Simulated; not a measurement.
## Nudged elastic band, with input and output: TiB9N9 (part 3 of 3)

Continued. System: TiB9N9 (slab, 19 atoms in the cell). Method: DFT PBE-D3(BJ), scalar-relativistic, plane waves, PAW, spin-polarised; cutoff 420 eV, 2×2×1 k-mesh, Gaussian smearing of 0.02 eV, collinear spins. It belongs to a series of runs on one base structure; here: band between the two ends.

Geometry of the input (Å; fractional positions):
```
7.5300  0.0000  0.0000
-3.7650  6.5212  0.0000
0.0000  0.0000  11.0000
B  0.0029  -0.0041  0.0932
N  0.2265  0.1055  0.0944
B  0.0038  0.3275  0.0902
N  0.2265  0.4389  0.0941
B  0.0028  0.6582  0.0932
N  0.2265  0.7723  0.0945
B  0.3406  -0.0041  0.0932
N  0.5614  0.1063  0.0887
B  0.3383  0.3291  0.0949
N  0.5599  0.4389  0.0941
B  0.3383  0.6605  0.0950
N  0.5599  0.7723  0.0941
B  0.6712  -0.0051  0.0902
N  0.8925  0.1063  0.0887
B  0.6712  0.3275  0.0901
N  0.8925  0.4374  0.0886
B  0.6697  0.6605  0.0949
N  0.8933  0.7723  0.0945
Ti 0.1157  0.8829  0.2751
```

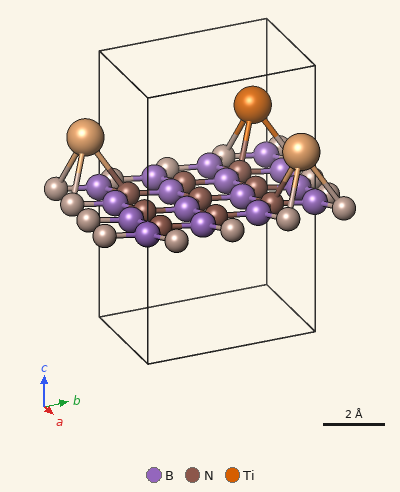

**Figure 1.** The input geometry (ball-and-stick view of the cell of the calculation, with the vacuum cut short, seen slightly off an axis; neighbours outside the cell are drawn fainter). An atom can appear more than once, as a periodic image.

Output, continued
```
--- Forces (eV/Å), atoms counted from 1 ---
  atom   1  B      0.00125356    -0.00669992    -0.00487103
  atom   2  N     -0.00724380     0.00301812     0.00301029
  atom   3  B     -0.00877808    -0.00037239     0.00755937
  atom   4  N     -0.00608329     0.01191502     0.00748121
  atom   5  B      0.00046778    -0.00051215     0.00957766
  atom   6  N      0.00042558    -0.00701783     0.00124279
[...]
  atom   7  B      0.01214944     0.00405459    -0.00204483
  atom   8  N      0.01211625     0.00348811     0.00073150
  atom   9  B      0.01002449     0.00422584     0.00270687
  atom  10  N     -0.00428081    -0.00435326     0.00706756
  atom  11  B      0.00966719     0.00656196    -0.00985463
  atom  12  N     -0.00904655    -0.00332499     0.01372021
  atom  13  B     -0.01101871    -0.00124118    -0.01879173
  atom  14  N      0.00064745     0.00691574     0.01054370
  atom  15  B      0.00326642    -0.00371006    -0.01090626
  atom  16  N      0.00183613    -0.00522440    -0.00521050
  atom  17  B      0.00034678    -0.00292985    -0.01817526
  atom  18  N     -0.00670117    -0.00277795    -0.00033061
  atom  19  Ti     0.00095755    -0.00200225     0.00652883
  max |Σ_I F_I| component: 1.48e-5 eV/Å
--- Band table (eV; the first three rows and the last of 8) ---
  k-point 0 ↑: bands = ["-56.3158", "-32.7684", "-32.6972", "-32.6385", "-19.8393", "-18.1093", "-17.8840", "-17.8663", "-17.8631", "-17.8528", "-17.8180", "-16.2050", "-16.1579", "-10.0736", "-10.0640", "-9.4029", "-9.3880", "-9.1216", "-9.1169", "-9.0480", "-9.0149", "-9.0034", "-9.0020", "-7.5714", "-5.8057", "-5.7976", "-5.7670", "-5.7320", "-5.7301", "-5.7197", "-5.3217", "-4.9208", "-4.8766", "-4.7827", "-4.7595", "-4.6917", "-3.5311", "-3.5261", "-2.3572", "-2.1861", "-0.0030", "0.5411", "0.7429", "0.8894", "1.4794", "1.8209", "2.4949", "2.5570", "3.0530", "3.2865", "3.3765", "3.9031", "4.3423", "4.8145", "4.8712", "4.8789", "5.1142", "5.1809", "5.1920", "5.5793", "5.6555", "5.7245"]
  k-point 1 ↑: bands = ["-56.3158", "-32.7684", "-32.6972", "-32.6385", "-19.3726", "-19.2578", "-18.3588", "-18.2975", "-16.9897", "-16.8294", "-16.8198", "-16.7969", "-16.7267", "-11.0731", "-10.3175", "-10.2666", "-10.1963", "-10.1905", "-7.7534", "-7.6824", "-7.5523", "-7.5056", "-7.4444", "-7.4401", "-7.0176", "-6.7108", "-6.3089", "-6.1209", "-6.0820", "-5.5474", "-5.5211", "-5.4620", "-5.4357", "-4.4350", "-4.3893", "-3.6465", "-3.3272", "-3.3001", "-3.2501", "-3.1101", "0.1747", "0.5606", "0.7483", "0.8320", "1.5971", "1.8229", "2.0878", "2.6836", "2.8258", "3.3312", "3.3328", "3.4413", "3.8411", "3.8660", "4.2690", "4.4465", "4.7487", "4.9588", "5.3703", "5.4670", "6.2626", "6.4151"]
  k-point 2 ↑: bands = ["-56.3158", "-32.7684", "-32.6972", "-32.6385", "-19.3738", "-19.2565", "-18.3619", "-18.2940", "-16.9903", "-16.8342", "-16.8142", "-16.7984", "-16.7259", "-11.0732", "-10.3187", "-10.2611", "-10.1981", "-10.1912", "-7.7531", "-7.6850", "-7.5633", "-7.4965", "-7.4464", "-7.4364", "-7.0183", "-6.7058", "-6.3073", "-6.1170", "-6.0870", "-5.5398", "-5.5379", "-5.4640", "-5.4374", "-4.4347", "-4.3832", "-3.6466", "-3.3307", "-3.2755", "-3.2689", "-3.1078", "0.1820", "0.5960", "0.7026", "0.8850", "1.5240", "1.8276", "2.0668", "2.6681", "2.8646", "3.3208", "3.3253", "3.4151", "3.8450", "3.9095", "4.2494", "4.4624", "4.7859", "4.9527", "5.3743", "5.4715", "6.2671", "6.4240"]
  k-point 3 ↓: bands = ["-54.3089", "-30.8308", "-30.6844", "-30.5103", "-19.3323", "-19.2375", "-18.3359", "-18.2673", "-16.9638", "-16.8098", "-16.7916", "-16.7852", "-16.7061", "-11.0353", "-10.2614", "-10.2303", "-10.1782", "-10.1764", "-7.7129", "-7.6648", "-7.5308", "-7.4785", "-7.4261", "-7.4176", "-6.8516", "-6.6483", "-6.2910", "-6.0956", "-6.0669", "-5.5155", "-5.4547", "-5.4423", "-5.3476", "-4.4124", "-4.3734", "-3.5706", "-3.2309", "-3.2154", "-3.2015", "-3.0557", "1.8247", "2.1149", "2.4196", "2.7124", "2.9571", "3.0578", "3.1904", "3.2757", "3.5005", "3.6733", "4.0385", "4.1187", "4.1966", "4.5692", "4.6275", "5.1426", "5.5281", "5.5718", "5.6327", "5.8025", "6.9426", "7.2628"]
this run last wrote the band of iteration 8 to [file]
--- NEB band (7 images, 8 band iterations, 1287 SCF iterations) ---
  forward barrier  = 0.210333 eV
  backward barrier = 0.210333 eV
  lagrangian_above_aufbau_ev (what the smearing adds, to first order; not taken off the barriers): saddle image -0.000000 eV, end points -0.000000 and -0.000000 eV
  climbing image's point = of a kind that is not told: the force calls were inconclusive, a negative curvature could not be distinguished from the path's own, the only one lies far off the path, or fixed occupations may fill a level only in part (lowest curvatures found: -0.49 and -0.04 eV/Å²)
  energies are F+E_penalty+E_count in eV, relative to image 0
  image     s (Å)  Δ vs image 0  max|band force component| (eV/Å)     M (μB)  M_abs (μB)
      0    0.0000      0.000000                                 —    +4.0000      4.0146
      1    0.4523      0.073022                          2.485e-2    +4.0000      4.0179
      2    0.9046      0.183917                          2.323e-2    +4.0000      4.0208
  *   3    1.3569      0.210333                          1.864e-2    +4.0000      4.0195
      4    1.8198      0.186456                          2.297e-2    +4.0000      4.0210
      5    2.2828      0.073923                          1.909e-2    +4.0000      4.0181
      6    2.7457     -0.000000                                 —    +4.0000      4.0146
  climbing-image geometry (image 3):
  cell:  # Å, volume = 540.1486 Å³
    - [7.53, 0.0, 0.0]
    - [-3.765, 6.521171, 0.0]
    - [0.0, 0.0, 11.0]
  atoms:
    - { symbol: B, position: [0.006096973229760312, -0.0011205115377980667, 0.08968541100338175] }
    - { symbol: N, position: [0.22813193105891616, 0.11006873545326012, 0.09173688213444735] }
    - { symbol: B, position: [0.006423890964170564, 0.3317023720440729, 0.09061523750762014] }
    - { symbol: N, position: [0.2284961338974992, 0.4424616460835854, 0.0916650878621104] }
    - { symbol: B, position: [0.0049956458082598965, 0.664591269689788, 0.09272365768685523] }
    - { symbol: N, position: [0.228677144106378, 0.7762381680587549, 0.08957405686890903] }
    - { symbol: B, position: [0.3406649572183968, 0.00022380056457493237, 0.09374205403718243] }
    - { symbol: N, position: [0.5630568004479268, 0.11007190755379682, 0.09184989140273944] }
    - { symbol: B, position: [0.33985193049810064, 0.33205596694121337, 0.09207583289615352] }
    - { symbol: N, position: [0.5620718436130088, 0.4430158672132024, 0.09230017194615174] }
    - { symbol: B, position: [0.3407164926255435, 0.6645821942787987, 0.09283234885097211] }
    - { symbol: N, position: [0.5629118959567128, 0.7767361140201023, 0.08980974671698522] }
    - { symbol: B, position: [0.6739096067698324, -0.0011313296131884665, 0.08980141366392394] }
    - { symbol: N, position: [0.8955224638469731, 0.10991363546974017, 0.08882706314046333] }
    - { symbol: B, position: [0.6733268115748693, 0.33206600646740086, 0.09222035107975968] }
    - { symbol: N, position: [0.8951091276077116, 0.44247730332834756, 0.09176836527408955] }
    - { symbol: B, position: [0.6731908458816183, 0.6652490622313302, 0.09062370272626777] }
    - { symbol: N, position: [0.8949712434926221, 0.7767474172597058, 0.08981707988931997] }
    - { symbol: Ti, position: [0.24218790640169996, 0.8070976544933123, 0.30014995531266797] }
```

The last band as extended XYZ (Å, eV, eV/Å)
```
19
Lattice="7.5300 0.0000 0.0000 -3.7650 6.5212 0.0000 0.0000 0.0000 11.0000" Properties=species:S:1:pos:R:3:forces:R:3 image=0 energy=-7378.63689
B     0.0371   -0.0267    1.0254    0.0009  -0.0003  -0.0005
N     1.3085    0.6877    1.0389   -0.0001  -0.0032  -0.0001
B    -1.2043    2.1359    0.9917   -0.0011  -0.0005  -0.0008
N     0.0533    2.8621    1.0354    0.0019  -0.0016   0.0014
B    -2.4567    4.2921    1.0248    0.0031   0.0028  -0.0008
N    -1.2022    5.0363    1.0396   -0.0022   0.0005  -0.0008
B     2.5800   -0.0265    1.0248   -0.0002  -0.0037   0.0003
N     3.8271    0.6933    0.9752    0.0008   0.0015   0.0013
B     1.3085    2.1462    1.0443   -0.0015   0.0014   0.0018
N     2.5637    2.8620    1.0351   -0.0012   0.0003   0.0003
B     0.0610    4.3069    1.0453   -0.0015   0.0009  -0.0039
N     1.3084    5.0361    1.0356    0.0020  -0.0007   0.0010
B     5.0735   -0.0330    0.9918   -0.0003   0.0013  -0.0005
N     6.3200    0.6933    0.9756   -0.0001   0.0002   0.0020
B     3.8213    2.1359    0.9916    0.0024  -0.0018  -0.0028
N     5.0735    2.8522    0.9750   -0.0010  -0.0010   0.0018
B     2.5560    4.3069    1.0444   -0.0019   0.0005   0.0011
N     3.8191    5.0362    1.0390    0.0033   0.0010   0.0002
Ti   -2.4527    5.7576    3.0264   -0.0032   0.0024  -0.0011
19
Lattice="7.5300 0.0000 0.0000 -3.7650 6.5212 0.0000 0.0000 0.0000 11.0000" Properties=species:S:1:pos:R:3:forces:R:3 image=1 energy=-7378.56387
B     0.0442   -0.0223    1.0456    0.0141  -0.0071   0.0187
N     1.3078    0.6981    1.0560    0.0128  -0.0066   0.0076
B    -1.2039    2.1448    0.9951    0.0153  -0.0060  -0.0036
N     0.0524    2.8715    1.0265    0.0093  -0.0049   0.0117
B    -2.4604    4.3044    1.0203    0.0147  -0.0072   0.0030
N    -1.2016    5.0460    0.9953    0.0064  -0.0060   0.0298
B     2.5784   -0.0142    1.0106    0.0172  -0.0075   0.0061
N     3.8287    0.7045    0.9606    0.0132  -0.0054  -0.0141
B     1.3078    2.1538    1.0432    0.0125  -0.0041   0.0105
N     2.5624    2.8721    1.0271    0.0133  -0.0066   0.0006
B     0.0618    4.3162    1.0233    0.0163  -0.0045  -0.0146
N     1.3079    5.0468    1.0187    0.0113  -0.0061   0.0070
B     5.0751   -0.0231    0.9875    0.0092  -0.0107   0.0042
N     6.3263    0.6997    0.9995    0.0116  -0.0033   0.0100
B     3.8203    2.1471    0.9864    0.0084  -0.0080  -0.0159
N     5.0734    2.8617    0.9717    0.0155  -0.0055  -0.0046
B     2.5573    4.3184    1.0357    0.0074  -0.0074   0.0130
N     3.8161    5.0457    1.0461    0.0159  -0.0048   0.0042
Ti   -2.0408    5.5835    3.1108   -0.2243   0.1117  -0.0733
19
Lattice="7.5300 0.0000 0.0000 -3.7650 6.5212 0.0000 0.0000 0.0000 11.0000" Properties=species:S:1:pos:R:3:forces:R:3 image=2 energy=-7378.45297
B     0.0489   -0.0138    1.0204    0.0076  -0.0030   0.0244
N     1.3054    0.7109    1.0381    0.0045  -0.0123   0.0104
B    -1.2023    2.1553    0.9923    0.0066  -0.0061   0.0150
N     0.0531    2.8809    1.0195    0.0047   0.0042  -0.0119
B    -2.4611    4.3214    1.0321    0.0095  -0.0028   0.0111
N    -1.1999    5.0561    0.9740    0.0009  -0.0133   0.0110
B     2.5719   -0.0047    1.0224    0.0254  -0.0052   0.0052
N     3.8280    0.7136    0.9772    0.0144   0.0051  -0.0234
B     1.3086    2.1611    1.0303    0.0069   0.0032   0.0212
N     2.5635    2.8824    1.0237    0.0113  -0.0009  -0.0035
B     0.0631    4.3267    1.0162    0.0140  -0.0009   0.0066
N     1.3103    5.0579    1.0085    0.0042  -0.0046   0.0110
B     5.0768   -0.0132    0.9856    0.0046  -0.0049  -0.0112
N     6.3294    0.7089    0.9878    0.0079   0.0009   0.0035
B     3.8207    2.1579    0.9946    0.0052  -0.0063   0.0122
N     5.0744    2.8742    0.9881    0.0149   0.0021  -0.0177
B     2.5613    4.3303    1.0256    0.0032  -0.0038  -0.0116
N     3.8146    5.0576    1.0312    0.0105  -0.0030   0.0133
Ti   -1.6350    5.3910    3.1923   -0.1563   0.0515  -0.0653
19
Lattice="7.5300 0.0000 0.0000 -3.7650 6.5212 0.0000 0.0000 0.0000 11.0000" Properties=species:S:1:pos:R:3:forces:R:3 image=3 energy=-7378.42656
B     0.0501   -0.0073    0.9865    0.0013  -0.0067  -0.0049
N     1.3034    0.7178    1.0091   -0.0072   0.0030   0.0030
B    -1.2005    2.1631    0.9968   -0.0088  -0.0004   0.0076
N     0.0547    2.8854    1.0083   -0.0061   0.0119   0.0075
B    -2.4646    4.3339    1.0200    0.0005  -0.0005   0.0096
N    -1.2006    5.0620    0.9853    0.0004  -0.0070   0.0012
B     2.5644    0.0015    1.0312    0.0121   0.0041  -0.0020
N     3.8254    0.7178    1.0103    0.0121   0.0035   0.0007
B     1.3089    2.1654    1.0128    0.0100   0.0042   0.0027
N     2.5644    2.8890    1.0153   -0.0043  -0.0044   0.0071
B     0.0634    4.3339    1.0212    0.0097   0.0066  -0.0099
N     1.3143    5.0652    0.9879   -0.0090  -0.0033   0.0137
B     5.0788   -0.0074    0.9878   -0.0110  -0.0012  -0.0188
N     6.3295    0.7168    0.9771    0.0006   0.0069   0.0105
B     3.8199    2.1655    1.0144    0.0033  -0.0037  -0.0109
N     5.0742    2.8855    1.0095    0.0018  -0.0052  -0.0052
B     2.5645    4.3382    0.9969    0.0003  -0.0029  -0.0182
N     3.8147    5.0653    0.9880   -0.0067  -0.0028  -0.0003
Ti   -1.2150    5.2632    3.3016    0.0010  -0.0020   0.0065
19
Lattice="7.5300 0.0000 0.0000 -3.7650 6.5212 0.0000 0.0000 0.0000 11.0000" Properties=species:S:1:pos:R:3:forces:R:3 image=4 energy=-7378.45043
B     0.0515   -0.0132    0.9841   -0.0084  -0.0058  -0.0015
N     1.3003    0.7136    0.9780   -0.0242   0.0086  -0.0240
B    -1.1992    2.1552    0.9930   -0.0128  -0.0072   0.0086
N     0.0540    2.8742    0.9886   -0.0120   0.0049  -0.0084
B    -2.4648    4.3266    1.0135   -0.0126   0.0015   0.0205
N    -1.2021    5.0560    0.9712    0.0006  -0.0159   0.0150
B     2.5559   -0.0049    1.0240   -0.0088  -0.0050  -0.0110
N     3.8227    0.7103    1.0422   -0.0004   0.0041   0.0100
B     1.3076    2.1580    0.9961   -0.0048  -0.0059   0.0036
N     2.5650    2.8823    1.0242   -0.0130  -0.0009  -0.0031
B     0.0591    4.3216    1.0331    0.0010   0.0057  -0.0004
N     1.3137    5.0576    1.0307   -0.0035  -0.0097   0.0113
B     5.0795   -0.0139    1.0216   -0.0141  -0.0108   0.0194
N     6.3289    0.7090    0.9877   -0.0066  -0.0016   0.0046
B     3.8198    2.1609    1.0325   -0.0095  -0.0070   0.0166
N     5.0752    2.8807    1.0195   -0.0035  -0.0006  -0.0115
B     2.5671    4.3303    1.0235   -0.0134   0.0015   0.0038
N     3.8182    5.0578    1.0064   -0.0115  -0.0018  -0.0016
Ti   -0.7843    5.3922    3.1902    0.1576   0.0459  -0.0515
19
Lattice="7.5300 0.0000 0.0000 -3.7650 6.5212 0.0000 0.0000 0.0000 11.0000" Properties=species:S:1:pos:R:3:forces:R:3 image=5 energy=-7378.56296
B     0.0526   -0.0232    0.9868   -0.0123  -0.0091   0.0058
N     1.2989    0.7045    0.9600   -0.0180  -0.0037  -0.0097
B    -1.1983    2.1447    0.9953   -0.0172  -0.0077   0.0014
N     0.0543    2.8615    0.9719   -0.0142  -0.0032  -0.0027
B    -2.4642    4.3161    1.0218   -0.0147  -0.0049  -0.0011
N    -1.2008    5.0459    0.9951   -0.0083  -0.0100   0.0168
B     2.5489   -0.0143    1.0115   -0.0129  -0.0064  -0.0073
N     3.8198    0.6979    1.0586   -0.0106  -0.0038   0.0029
B     1.3074    2.1470    0.9870   -0.0091  -0.0078  -0.0244
N     2.5653    2.8719    1.0273   -0.0138  -0.0061   0.0004
B     0.0580    4.3043    1.0208   -0.0108  -0.0042  -0.0004
N     1.3116    5.0456    1.0462   -0.0119  -0.0076   0.0021
B     5.0836   -0.0224    1.0468   -0.0143  -0.0098   0.0173
N     6.3315    0.6996    1.0001   -0.0139  -0.0055   0.0076
B     3.8199    2.1537    1.0439   -0.0121  -0.0073   0.0178
N     5.0753    2.8714    1.0270   -0.0102  -0.0069   0.0020
B     2.5705    4.3183    1.0350   -0.0147  -0.0031   0.0164
N     3.8199    5.0466    1.0174   -0.0130  -0.0057   0.0030
Ti   -0.3675    5.5854    3.1073    0.2321   0.1128  -0.0482
19
Lattice="7.5300 0.0000 0.0000 -3.7650 6.5212 0.0000 0.0000 0.0000 11.0000" Properties=species:S:1:pos:R:3:forces:R:3 image=6 energy=-7378.63689
B     0.0535   -0.0330    0.9918   -0.0003   0.0013  -0.0005
N     1.3000    0.6933    0.9756    0.0000   0.0002   0.0020
B    -1.1987    2.1359    0.9916    0.0023  -0.0018  -0.0028
N     0.0535    2.8522    0.9750   -0.0010  -0.0010   0.0018
B    -2.4640    4.3069    1.0444   -0.0019   0.0005   0.0011
N    -1.2009    5.0362    1.0390    0.0033   0.0010   0.0002
B     2.5471   -0.0267    1.0254    0.0008  -0.0002  -0.0005
N     3.8185    0.6877    1.0389   -0.0001  -0.0032  -0.0001
B     1.3057    2.1359    0.9917   -0.0011  -0.0005  -0.0008
N     2.5633    2.8621    1.0354    0.0019  -0.0016   0.0014
B     0.0533    4.2921    1.0248    0.0031   0.0028  -0.0008
N     1.3078    5.0363    1.0396   -0.0022   0.0005  -0.0008
B     5.0900   -0.0265    1.0248   -0.0002  -0.0036   0.0003
N     6.3371    0.6933    0.9752    0.0008   0.0015   0.0013
B     3.8185    2.1462    1.0443   -0.0015   0.0014   0.0018
N     5.0737    2.8620    1.0351   -0.0013   0.0004   0.0003
B     2.5710    4.3069    1.0453   -0.0015   0.0009  -0.0039
N     3.8184    5.0361    1.0356    0.0020  -0.0008   0.0010
Ti    0.0573    5.7576    3.0264   -0.0032   0.0024  -0.0011
```

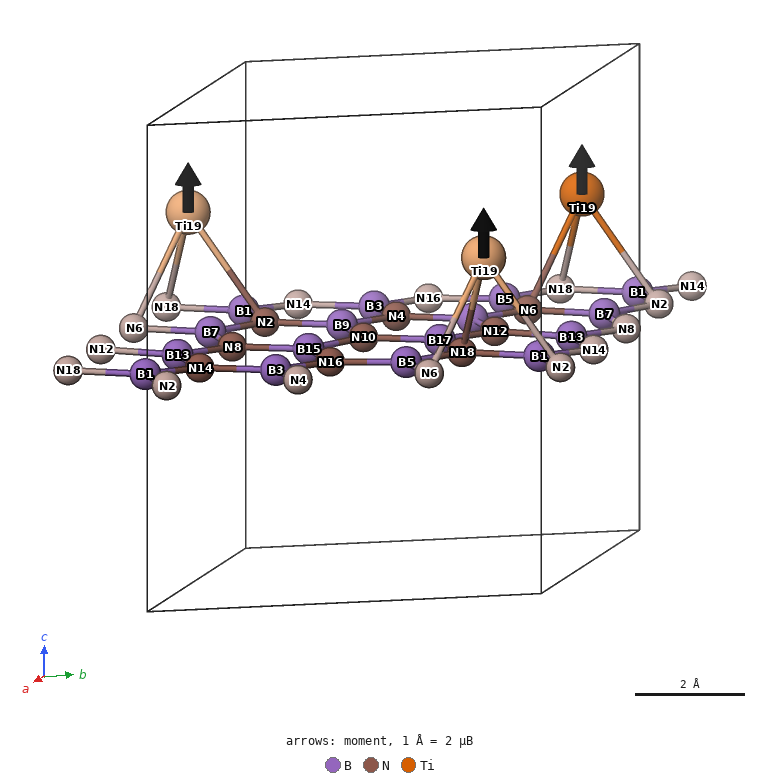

**Figure 2.** Magnetic moments of the sites as black arrows (ball-and-stick view of the cell of the calculation, with the vacuum cut short, seen slightly off an axis; neighbours outside the cell are drawn fainter; atoms are numbered from 1 in the order of the input); small moments hardly show. The run is collinear, so the axis drawn is arbitrary. Site moments: Ti19 (1.88 μB). They are counted near the atoms and needn't add up to the moment of the cell.

Time and hardware: the PBE-D3(BJ) path search behind this (19 atoms in its input) needed 17 min (wall time) on 2 threads of Arm Neoverse V2, with a peak memory of 2 GiB. Command: `dft run input.yaml --threads 2 --pin off --max-ram 5120MiB --backend cpu --events-out ev --progress --plain --runs-dir out`. The host was shared, and the program was a development build.
